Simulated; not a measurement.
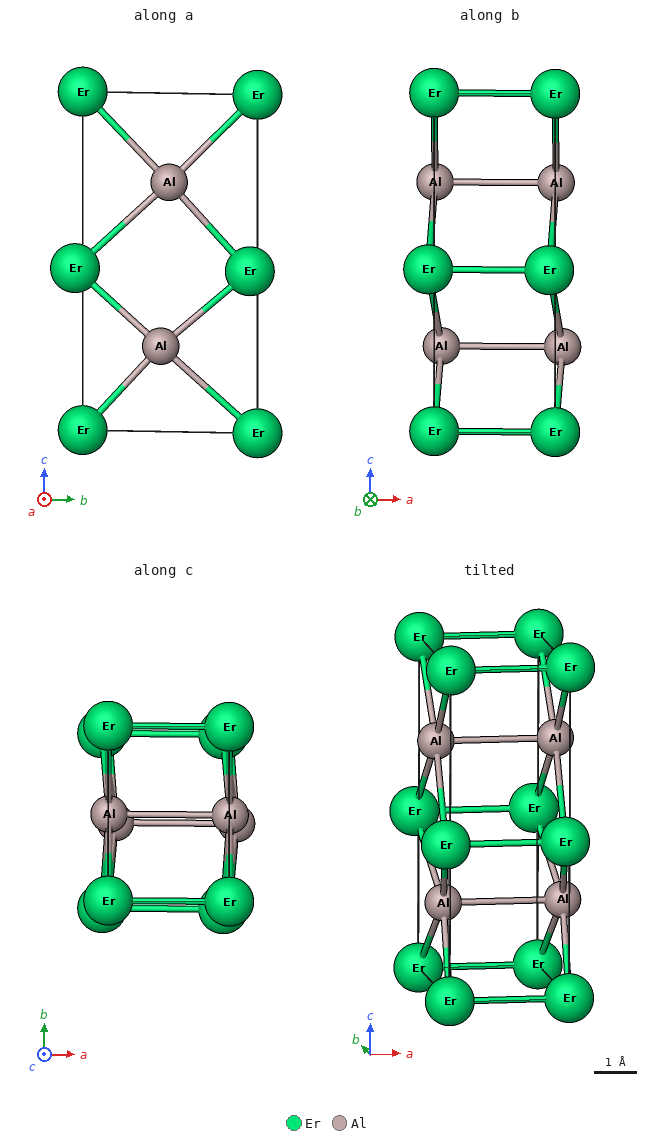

The image is a ball-and-stick drawing of a crystal, viewed along the a axis, along the b axis, along the c axis and slightly off an axis. The edges of the unit cell are marked.

Lattice parameters: a = 2.935 Å, b = 4.238 Å, c = 8.204 Å, α = 91.04°, β = 90.42°, γ = 90.50°. Put a along x and b in the xy plane.

**Give the structure in the form of a POSCAR file, with free fractional coordinates to two decimals.**

```
Er Al
1.0
     2.935    0.000    0.000
    -0.037    4.238    0.000
    -0.060   -0.149    8.202
Er Al
2 2
Direct
  0.00 0.00 0.00
  0.95 0.96 0.48
  0.01 0.49 0.74
  0.06 0.45 0.25
```

The structure was taken from a random cell made by a generator, so it need not be a real form of the compound. Earlier steps of the study, as a rule a relaxation of our own, may have changed the cell and positions, so they can lie some per cent off the listed ones. It was set up as input for a calculation with the program.

Timing: the PBE cell relaxation behind this (4 atoms in its input) was stopped at its time limit after 9.7 min of wall time on one thread of Intel Xeon at 2.5 GHz (Skylake/Cascade Lake), with a peak memory of 0.68 GiB. The host was shared, so the time is rough. The program was a development build.
